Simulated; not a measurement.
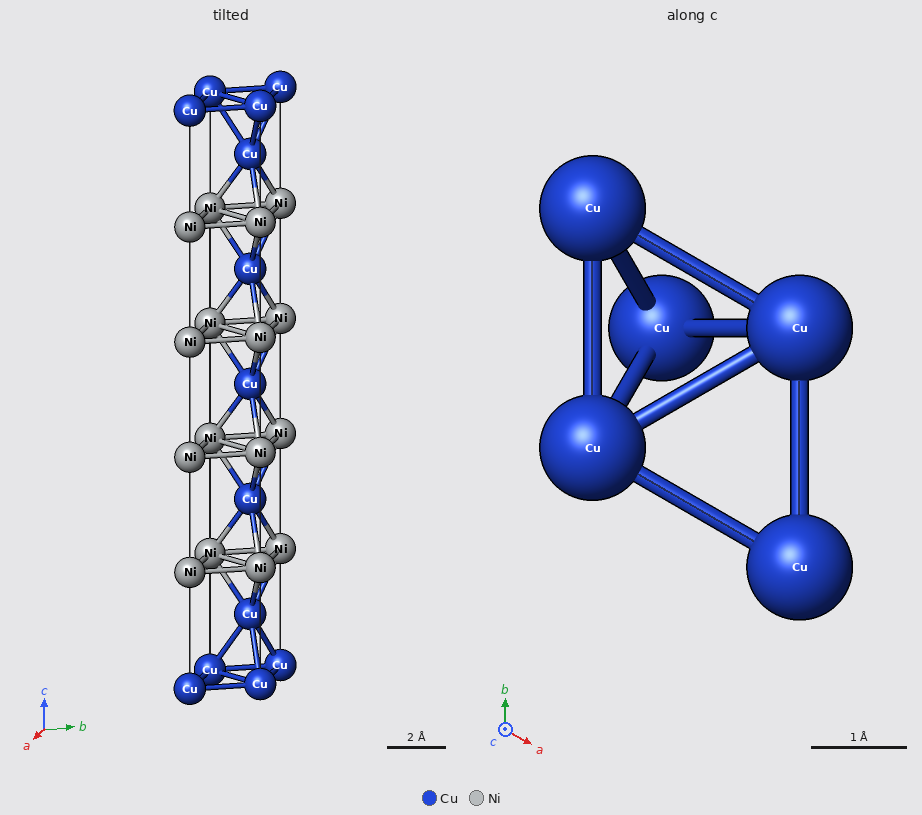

We look at a ball-and-stick model of the crystal slightly off an axis and along the c axis. The conventional unit cell is drawn as a box. Cell: a = 2.52 Å, b = 2.52 Å, c = 20.88 Å, α = 90.00°, β = 90.00°, γ = 120.00°.

Starting structure: a structure type filled with these elements by a generator (whether the compound takes this form wasn't checked). Earlier steps of the study, as a rule a relaxation of our own, may have changed the cell and positions, so they can lie some per cent off the listed ones. It went into a calculation with the program.

What structure is drawn here?

Its composition is Cu3Ni2. Space group: P-6m2 (No. 187). Lattice: primitive hexagonal. In the cell are 6 Cu, 4 Ni, which makes 2 formula units. Each Ni has six Cu and six Ni in an anticuboctahedral arrangement (about 2.5 Å to Cu, 2.5 Å to Ni). Within bonding distance, the neighbour counts come to Cu 12. The bonds build a three-dimensional framework.

Run with DFT r2SCAN, scalar-relativistic, plane waves, PAW and these settings: E_cut = 500 eV, the zone sampled with 18×18×2 points, Gaussian smearing of 0.1 eV, no spin polarisation (a spin-restricted run, not always the ground state).

What does the calculation say: metal or gapped?

No gap: in this calculation bands cross the Fermi level.

What are the atomic charges by Bader's partition?

Cu +0.01 to +0.05 e; Ni -0.06 e.

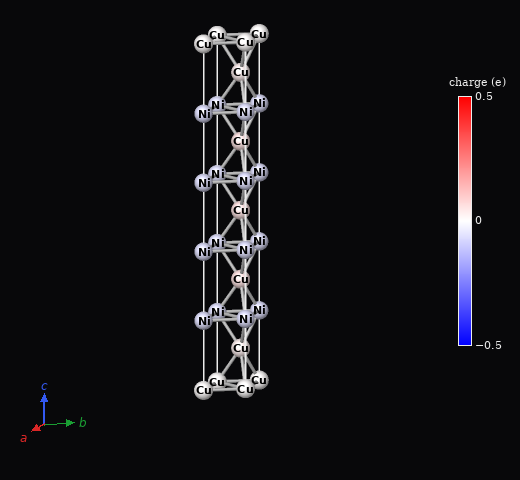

The atoms coloured by those charges. The run's cell of 10 atoms is drawn.

Does this geometry sit at a stationary point of the energy?

No. The largest force is 0.03 eV/Å. The pressure is -7.3 GPa, so the cell would contract.

The r2SCAN single point behind this (10 atoms in its input) took 3.9 min on 4 threads of Arm Neoverse V2, with a peak memory of 2 GiB. The command was `dft run input.yaml --threads 4 --pin off --max-ram 8192MiB --backend cpu --events-out ev --progress --plain --runs-dir out`. The host was shared, and the program was a development build.
